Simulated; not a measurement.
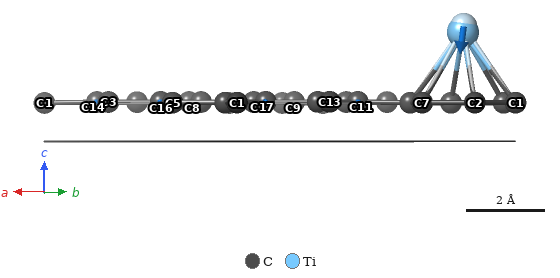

This is a relaxation of a slab of composition TiC18. The starting structure is drawn faded, the final one solid; blue arrows show the displacements, magnified 5 times.

A ball-and-stick model of the cell of the calculation, outlined in the plane, without the vacuum, seen from a free direction.

It is Ti on graphene monolayer, set down by a guess. The run was meant to prepare an end point of a later path (adatom hop) calculation, from a guessed geometry; whether the relaxed structure still is that end point isn't judged here.

Theory: DFT PBE, scalar-relativistic, plane waves, PAW.

The input:
```yaml
crystal:
  lattice:
    - [7.398, 0.0, 0.0]
    - [-3.699, 6.406856, 0.0]
    - [0.0, 0.0, 11.0]
  atoms:
    - { symbol: C, position: [0.0, 0.0, 0.0909091] }
    - { symbol: C, position: [0.2222222, 0.1111111, 0.0909091] }
    - { symbol: C, position: [0.0, 0.3333333, 0.0909091] }
    - { symbol: C, position: [0.2222222, 0.4444444, 0.0909091] }
    - { symbol: C, position: [0.0, 0.6666667, 0.0909091] }
    - { symbol: C, position: [0.2222222, 0.7777778, 0.0909091] }
    - { symbol: C, position: [0.3333333, 0.0, 0.0909091] }
    - { symbol: C, position: [0.5555556, 0.1111111, 0.0909091] }
    - { symbol: C, position: [0.3333333, 0.3333333, 0.0909091] }
    - { symbol: C, position: [0.5555556, 0.4444444, 0.0909091] }
    - { symbol: C, position: [0.3333333, 0.6666667, 0.0909091] }
    - { symbol: C, position: [0.5555556, 0.7777778, 0.0909091] }
    - { symbol: C, position: [0.6666667, 0.0, 0.0909091] }
    - { symbol: C, position: [0.8888889, 0.1111111, 0.0909091] }
    - { symbol: C, position: [0.6666667, 0.3333333, 0.0909091] }
    - { symbol: C, position: [0.8888889, 0.4444444, 0.0909091] }
    - { symbol: C, position: [0.6666667, 0.6666667, 0.0909091] }
    - { symbol: C, position: [0.8888889, 0.7777778, 0.0909091] }
    - { symbol: Ti, position: [0.1089452, 0.8899217, 0.27], spin: 1.0 }
magnetization:
  spin_polarized: true
basis:
  ecutwfc: 420.0
kpoints:
  mp_grid: { grid: [2, 2, 1] }
hamiltonian:
  xc: pbe
scf:
  occupations: { method: fermi_dirac, width: 0.05 }
  lower_state_search: "off"
relax:
  f_tol: 0.03
  max_steps: 60
  adjacent_minimum: "off"
```

Launched with:
```bash
dft run input.yaml --threads 2 --pin off --max-ram 5120MiB --backend cpu --events-out ev --progress --plain --runs-dir out
```

Q: What did the optimiser do to the structure, and how much energy did it gain?

A: The atom that moves furthest relative to the structure's centre is Ti19 (0.15 Å at 7° to the normal (−c side)). Largest moves by element: Ti 0.15 Å, C 0.02 Å. The cell doesn't change. Some distances before and after: C6–Ti19 2.443 → 2.325 Å, C2–Ti19 2.427 → 2.325 Å, C18–Ti19 2.423 → 2.325 Å, C10–C17 1.424 → 1.416 Å. Bond angles that change, for instance: C1–Ti19–C6 71.7° → 76.0°, C1–Ti19–C5 61.1° → 64.4°. The energy falls by 0.114 eV per cell of the calculation in 3 geometry steps. Largest force component: 1.1 eV/Å at the start, 0.006 eV/Å at the end.

Limits of the set-up: the k-point mesh may be coarse for a cell with partly filled bands; the periodic images lie only 7.4 Å apart, so the values are limited by the cell's size.

Time and hardware: the PBE relaxation behind this (19 atoms in its input) needed 18 s on 2 threads of Intel Xeon Platinum 8488C (Sapphire Rapids), with a peak memory of 0.96 GiB. The host was shared with other jobs. The program was a development build.
